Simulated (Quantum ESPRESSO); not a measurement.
Relaxation of cell and atoms, with input and output: Sr$_{2}$O (part 2 of 2)

Sr$_{2}$O (6 atoms in the cell); Kohn-Sham DFT of a periodic cell, LDA, SSSP 1.3 efficiency PBE, no spin polarisation (Quantum ESPRESSO 7.5); cutoff 748.31 eV, 4×4×3 k-mesh, fermi-dirac of 0.05 eV. The structure was made by a generator; it need not be a known phase.

Geometry of the input (Å; fractional positions):
```
4.2757  0.0000  0.0000
-2.1379  3.7029  0.0000
0.0000  0.0000  5.8038
Sr 0.6667  0.3333  0.2500
Sr 0.3333  0.6667  0.7500
Sr 0.0000  0.0000  0.0000
Sr 0.0000  0.0000  0.5000
O  0.0000  0.0000  0.2500
O  0.0000  0.0000  0.7500
```

Log, continued
```
     Computing stress (Cartesian axis) and pressure

     negative rho (up, down):  2.420E-01 0.000E+00
          total   stress  (Ry/bohr**3)                   (kbar)     P=     1508.15
   0.00229265  -0.00000000   0.00000000          337.26       -0.00        0.00
  -0.00000000   0.00229265  -0.00000000           -0.00      337.26       -0.00
   0.00000000   0.00000000   0.02617126            0.00        0.00     3849.93

     BFGS Geometry Optimization
     Energy error            =      2.1E-01 Ry
     Gradient error          =      3.6E-23 Ry/Bohr
     Cell gradient error     =      3.8E+03 kbar

     number of scf cycles    =   1
     number of bfgs steps    =   0

     enthalpy           new  =    -358.3267393730 Ry

     new trust radius        =       0.5000000000 bohr
     new conv_thr            =       0.0000000012 Ry

     new unit-cell volume =    694.41315 a.u.^3 (   102.90141 Ang^3 )
     density =      6.17212 g/cm^3

CELL_PARAMETERS (angstrom)
   4.313346009  -0.000000000   0.000000000
  -2.156673004   3.735467218   0.000000000
   0.000000000  -0.000000000   6.386488078

ATOMIC_POSITIONS (angstrom)
Sr               2.1566730260        1.2451557268        1.5966220196
Sr              -0.0000000216        2.4903114908        4.7898660587
Sr               0.0000000000        0.0000000000        0.0000000000
Sr              -0.0000000000        0.0000000000        3.1932440391
O               -0.0000000000       -0.0000000000        1.5966220196
O                0.0000000000       -0.0000000000        4.7898660587

     NEW-OLD atomic charge density approx. for the potential
     New effective cutoffs (rho, wfc):  431.29   53.95

     Check: negative core charge=   -0.000001

     negative rho (up, down):  2.466E-01 0.000E+00

     Self-consistent Calculation

[... 102 further cycles ...]
     iteration #  4     ecut=    55.00 Ry     beta= 0.50
     Davidson diagonalization with overlap
     ethr =  6.21E-05,  avg # of iterations =  5.2

     negative rho (up, down):  2.598E-01 0.000E+00

     total energy              =    -361.62783167 Ry
     estimated scf accuracy    <       0.00337540 Ry

     iteration #  5     ecut=    55.00 Ry     beta= 0.50
     Davidson diagonalization with overlap
     ethr =  6.49E-06,  avg # of iterations =  5.5

     negative rho (up, down):  2.602E-01 0.000E+00

     total energy              =    -361.62855160 Ry
     estimated scf accuracy    <       0.00016523 Ry

     iteration #  6     ecut=    55.00 Ry     beta= 0.50
     Davidson diagonalization with overlap
     ethr =  3.18E-07,  avg # of iterations =  3.1

     negative rho (up, down):  2.601E-01 0.000E+00

     total energy              =    -361.62858405 Ry
     estimated scf accuracy    <       0.00000369 Ry

     iteration #  7     ecut=    55.00 Ry     beta= 0.50
     Davidson diagonalization with overlap
     ethr =  7.09E-09,  avg # of iterations =  4.0

     negative rho (up, down):  2.601E-01 0.000E+00

     total energy              =    -361.62858548 Ry
     estimated scf accuracy    <       0.00000103 Ry

     iteration #  8     ecut=    55.00 Ry     beta= 0.50
     Davidson diagonalization with overlap
     ethr =  1.99E-09,  avg # of iterations =  3.1

     negative rho (up, down):  2.600E-01 0.000E+00

     total energy              =    -361.62858571 Ry
     estimated scf accuracy    <       0.00000021 Ry

     iteration #  9     ecut=    55.00 Ry     beta= 0.50
     Davidson diagonalization with overlap
     ethr =  4.02E-10,  avg # of iterations =  3.5

     negative rho (up, down):  2.600E-01 0.000E+00

     total energy              =    -361.62858578 Ry
     estimated scf accuracy    <       0.00000007 Ry

     iteration # 10     ecut=    55.00 Ry     beta= 0.50
     Davidson diagonalization with overlap
     ethr =  1.43E-10,  avg # of iterations =  2.4

     negative rho (up, down):  2.600E-01 0.000E+00

     total energy              =    -361.62858579 Ry
     estimated scf accuracy    <          1.4E-10 Ry

     iteration # 11     ecut=    55.00 Ry     beta= 0.50
     Davidson diagonalization with overlap
     ethr =  2.64E-13,  avg # of iterations =  5.4

     negative rho (up, down):  2.600E-01 0.000E+00

     total energy              =    -361.62858579 Ry
     estimated scf accuracy    <          1.5E-09 Ry

     iteration # 12     ecut=    55.00 Ry     beta= 0.50
     Davidson diagonalization with overlap
     ethr =  2.64E-13,  avg # of iterations =  4.0

     negative rho (up, down):  2.600E-01 0.000E+00

     total energy              =    -361.62858579 Ry
     estimated scf accuracy    <          2.3E-11 Ry

     iteration # 13     ecut=    55.00 Ry     beta= 0.50
     Davidson diagonalization with overlap
     ethr =  1.00E-13,  avg # of iterations =  1.5

     negative rho (up, down):  2.600E-01 0.000E+00

     End of self-consistent calculation

          k = 0.0000 0.0000 0.0000 (  6965 PWs)   bands (ev):

   -26.6601 -26.6254 -26.0742 -26.0450 -10.6350  -9.2784  -9.1949  -8.9425
    -8.8318  -8.8318  -8.7187  -8.7187  -8.2678  -8.2678  -8.1500  -8.1500
    -8.0931  -6.2747   4.1290   4.3063   4.3063   4.6359   4.6359   5.9008
     6.2807   7.4300   9.5766   9.9751   9.9751  11.3409  11.3409  11.3475
    12.0479  12.6165  12.6165  12.7600

          k =-0.0000-0.0000 0.1553 (  6899 PWs)   bands (ev):

   -26.6518 -26.6344 -26.0665 -26.0519 -10.4435  -9.9085  -8.9631  -8.9399
    -8.8075  -8.8075  -8.7518  -8.7518  -8.2335  -8.2335  -8.1754  -8.1754
    -7.5344  -6.6677   4.3837   4.3837   4.5481   4.5481   4.6235   5.6308
     6.2534   6.9032  10.1578  10.2127  10.2127  10.8333  10.8333  10.9569
    12.7606  12.7606  12.9076  12.9076

          k =-0.0000 0.2860 0.0000 (  6891 PWs)   bands (ev):

   -26.6372 -26.6169 -26.0686 -26.0565 -10.9441  -9.9057  -9.1743  -9.0643
    -8.9107  -8.7505  -8.5563  -8.2940  -8.2904  -8.2667  -8.1397  -8.1204
    -7.9117  -6.1900   4.0481   4.1676   4.4889   4.6082   4.9263   6.2110
     6.9810   8.0612   9.6423   9.7901  10.3864  10.5053  11.1810  11.5131
    12.0186  12.0719  13.1068  13.4670

          k =-0.0000 0.2860 0.1553 (  6887 PWs)   bands (ev):

   -26.6322 -26.6221 -26.0655 -26.0594 -10.7650 -10.2919  -9.0810  -9.0281
    -8.8778  -8.7998  -8.5754  -8.4550  -8.2387  -8.1751  -8.1558  -8.1363
    -7.4032  -6.5764   4.2408   4.4030   4.5576   4.6819   4.8404   5.6148
     7.1999   7.6915   9.7304   9.7750  10.6130  10.9760  11.1306  11.3526
    12.0572  12.4571  12.6713  13.1266

          k = 0.0000-0.5719-0.0000 (  6854 PWs)   bands (ev):

   -26.6124 -26.6090 -26.0691 -26.0630 -11.1893 -10.2556  -9.2384  -8.9805
    -8.9089  -8.7834  -8.5604  -8.4900  -8.3129  -8.1241  -8.0980  -8.0702
    -7.5755  -6.0995   3.9700   4.1868   4.5657   4.9341   5.2417   6.1541
     8.0798   8.5233   8.9859   9.9039  10.4759  10.5475  11.0519  11.5418
    11.6822  12.9954  13.3320  13.3854

          k = 0.0000-0.5719 0.1553 (  6882 PWs)   bands (ev):

   -26.6116 -26.6099 -26.0676 -26.0646 -11.0160 -10.5744  -9.1774  -9.0298
    -8.9413  -8.8462  -8.4176  -8.3261  -8.2456  -8.1760  -8.1569  -8.1417
    -7.2093  -6.4717   4.2750   4.4589   4.4927   5.0043   5.1575   5.5661
     8.1840   8.3804   9.2516   9.6413  10.6915  10.7473  10.7831  11.3363
    11.9331  12.3516  13.4006  13.5785

          k = 0.2477 0.4290 0.0000 (  6902 PWs)   bands (ev):

   -26.6130 -26.6085 -26.0691 -26.0630 -11.1803 -10.2386  -9.1492  -9.0477
    -8.9988  -8.9515  -8.4599  -8.3011  -8.2543  -8.2224  -8.1419  -8.1117
    -7.5285  -6.0945   3.9767   4.2647   4.4707   5.0120   5.1911   6.1596
     8.2464   8.7620   8.9472   9.3071  10.4628  10.6016  10.9438  11.0375
    11.7314  12.9105  13.0956  13.5678

          k = 0.2477 0.4290 0.1553 (  6870 PWs)   bands (ev):

   -26.6119 -26.6096 -26.0676 -26.0646 -11.0064 -10.5621  -9.1584  -9.1141
    -8.9222  -8.8726  -8.4129  -8.3506  -8.2928  -8.1649  -8.1188  -8.0906
    -7.1920  -6.4651   4.3262   4.4352   4.4955   5.0270   5.1222   5.5736
     8.3702   8.6090   9.1009   9.2504  10.2420  10.4720  11.1652  11.6462
    11.8227  11.9529  13.2647  13.5279

     the Fermi energy is     8.8489 ev

!    total energy              =    -361.62858579 Ry
     estimated scf accuracy    <          3.2E-12 Ry
     smearing contrib. (-TS)   =      -0.00101011 Ry
     internal energy E=F+TS    =    -361.62757568 Ry

     The total energy is F=E-TS. E is the sum of the following terms:
     one-electron contribution =    -104.26608032 Ry
     hartree contribution      =      72.79948343 Ry
     xc contribution           =     -87.25155219 Ry
     ewald contribution        =    -225.43525567 Ry
     one-center paw contrib.   =     -17.47417093 Ry

     convergence has been achieved in  13 iterations

     negative rho (up, down):  2.600E-01 0.000E+00

     Forces acting on atoms (cartesian axes, Ry/au):

     atom    1 type  1   force =    -0.00000000   -0.00000000    0.00000000
     atom    2 type  1   force =     0.00000000    0.00000000   -0.00000000
     atom    3 type  1   force =    -0.00000000    0.00000000    0.00000000
     atom    4 type  1   force =     0.00000000   -0.00000000   -0.00000000
     atom    5 type  2   force =    -0.00000000   -0.00000000    0.00000000
     atom    6 type  2   force =     0.00000000    0.00000000   -0.00000000

     Total force =     0.000000     Total SCF correction =     0.000000

     Computing stress (Cartesian axis) and pressure

     negative rho (up, down):  2.600E-01 0.000E+00
          total   stress  (Ry/bohr**3)                   (kbar)     P=       60.21
   0.00011132   0.00000000  -0.00000000           16.38        0.00       -0.00
  -0.00000000   0.00011132  -0.00000000           -0.00       16.38       -0.00
  -0.00000000  -0.00000000   0.00100532           -0.00       -0.00      147.89

=------------------------------------------------------------------------------=
   JOB DONE.
=------------------------------------------------------------------------------=
```

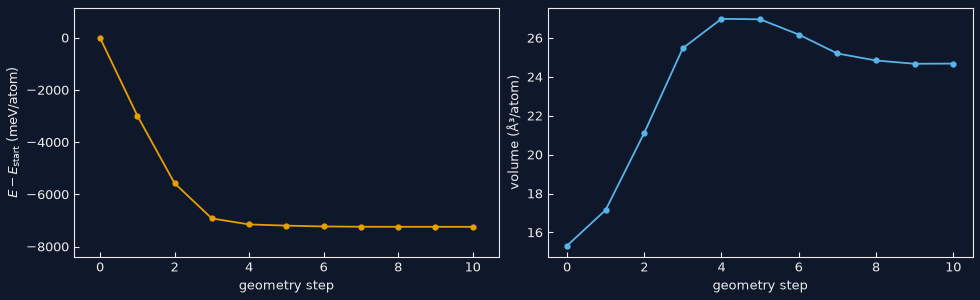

Fig. 1: Progress of the relaxation, step by step (steps are counted from 0).

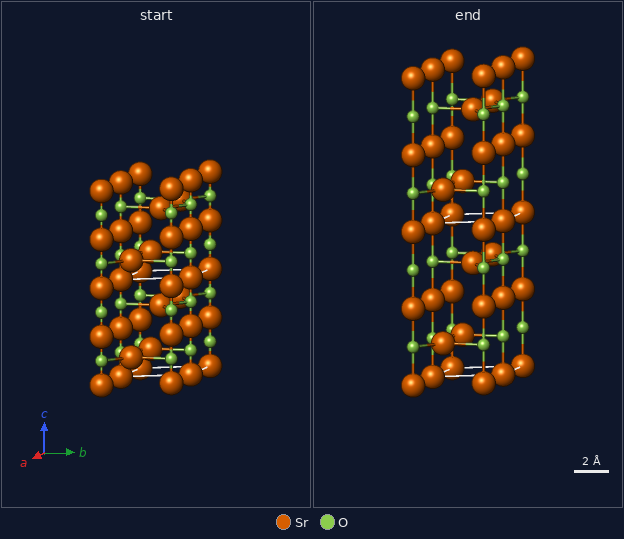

Fig. 2: Before (left) and after (right) the relaxation, at one scale (ball-and-stick view of the cell of the calculation, repeated 2 × 1 × 2, seen slightly off an axis). The atoms keep their places relative to the cell (all moves are under 0.005 Å). The drawn cell changes as follows: a = b 4.276 → 4.316 Å (+0.9 %), c 5.804 → 9.179 Å (+58.1 %); the volume changes by +61.1 %. Among the contacts that change: Sr3–O5 1.451 → 2.295 Å, Sr1–O5 2.469 → 2.492 Å. The space group stays P6_3/mmc (No. 194). After 10 geometry steps the energy has fallen by 7244 meV per atom. All forces vanish by symmetry, so only the cell relaxes. (Atoms are counted from 1 in the order of the input.)

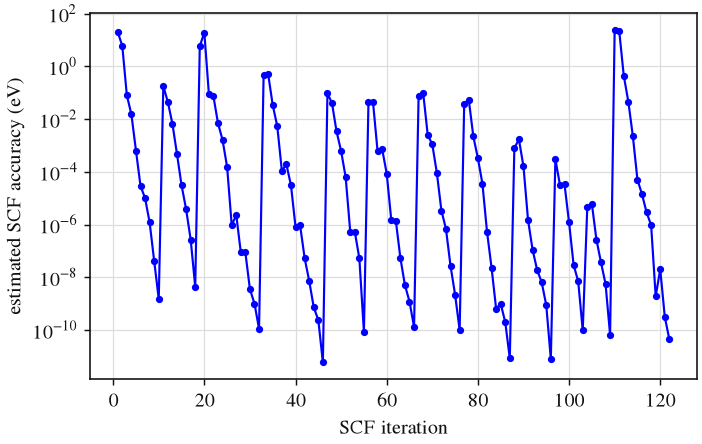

Fig. 3: Convergence of the self-consistent field: estimated SCF accuracy against the iteration. The field takes 122 iterations in all.

Summary

- outcome: converged
- space group (tolerance 0.01 Å): P6₃/mmc (194)
- electrons treated: 52
- free energy: −4920.2076 eV
- Fermi energy: 8.849 eV
- gap on the k-point mesh: 0.19 eV
- pressure: 6.02 GPa
- final volume: 148.08 Å³
- largest force (length of the vector) at the end: under 0.001 eV/Å
- final cell: a = 4.316 Å, b = 4.316 Å, c = 9.179 Å, α = 90.00°, β = 90.00°, γ = 120.00°
- hardware: 1 thread of Intel Xeon @ 2.90GHz (Ice Lake), 16 GiB of memory available, shared host
- wall time: 5.8 min
- peak memory: 0.66 GiB

Notes

Further notes kept with the run: potentials made for another functional. Notes on the run: negative rho. Points of doubt noted for this run: potentials made for another functional.
